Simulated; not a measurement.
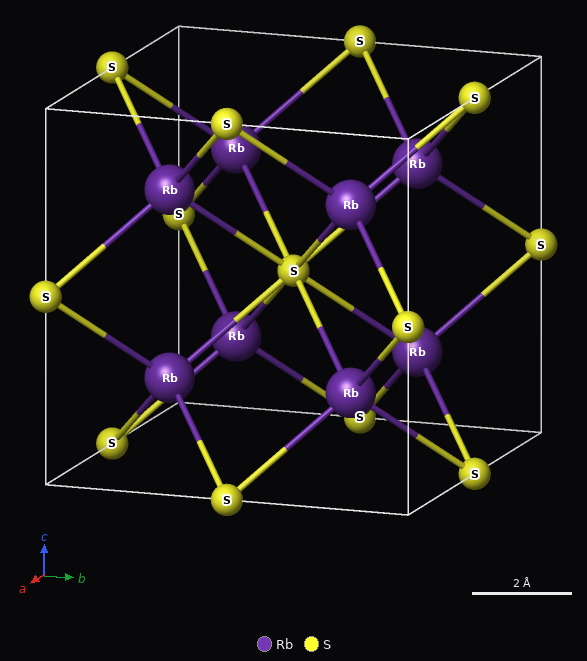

Normal modes of crystalline Rb2S (a generated structure), at the zone centre. A ball-and-stick model of the conventional cell (4 times the calculation's cell), seen slightly off an axis. Lengths and directions refer to the drawn axes.

The calculation used DFT PBE, scalar-relativistic, plane waves, PAW. (plane-wave cutoff 420 eV; k-point mesh 6 × 6 × 6; occupations fixed; no spin polarisation)

Frequencies are those without the non-analytic (LO–TO) term.

Give the spectrum at this point.

The calculation's cell holds 3 atoms, so there are 6 optical modes, in 2 levels. The optical modes span T₂g + T₁u. No level is unstable.

```json
{"level": "1", "symmetry": "T₂g", "frequency (cm⁻¹)": "79", "activity": "Raman-active"}
{"level": "2", "symmetry": "T₁u", "frequency (cm⁻¹)": "134", "activity": "infrared-active"}
```

The displacement patterns (one member of each degenerate set):

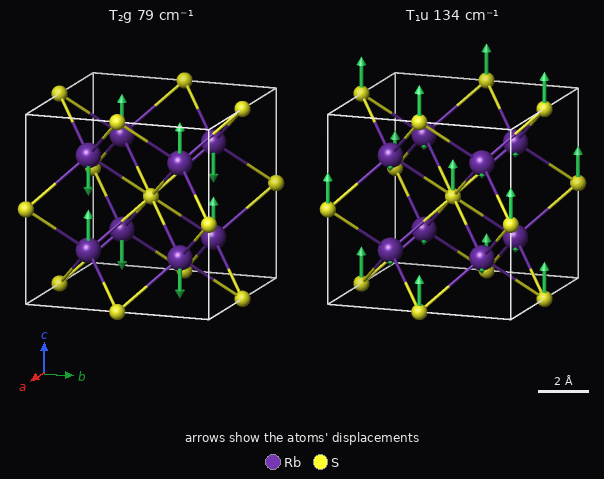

Time and hardware: the PBE phonon run behind this took 1.7 min on one thread of Arm Neoverse V2, with a peak memory of 0.71 GiB. Launch command: `dft run input.yaml --threads 1 --pin off --max-ram 2048MiB --backend cpu --events-out ev --progress --plain --runs-dir out`. The host was shared, so the time is rough. The program was a development build.
